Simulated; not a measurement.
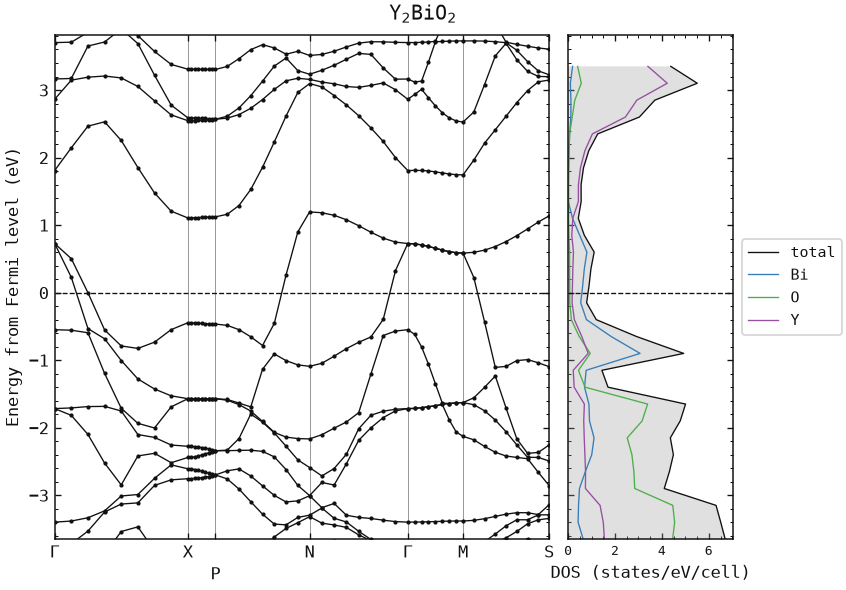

Band structure and density of states of Y₂BiO₂, space group I4/mmm (No. 139), 5 atoms in the cell, a structure borrowed from another compound. DFT with PBE, PAW plane waves, no spin polarisation, 9×9×5 k mesh. Energies are counted from the Fermi level. The path runs straight from each named point to the next. The partial curves are projected on Löwdin-orthogonalised atomic shells.

A metal: 2 bands cross the Fermi level along this path. Bands cross the Fermi level on Γ–X, P–N, N–Γ and M–S, and not on X–P and Γ–M. At M the nearest levels lie 1.63 eV below and 0.58 eV above the Fermi level. The density of states at the Fermi level is about 0.84 per eV and cell (mean within 0.25 eV), or 0.17 per atom.

The structure was built from a prototype or by substitution, so it need not be a known phase. The electron count is odd and the run has no spin polarisation, so a magnetic state may lie lower. The atoms aren't at rest in this cell (largest force 3.4 eV/Å), so the relaxed material can differ. The cell is at −9 GPa in this functional. Spin-orbit coupling is left out, which matters for Bi.

The run behind this (5 atoms in its input) took 36 s on one thread (processor not recorded). The program was a development build.
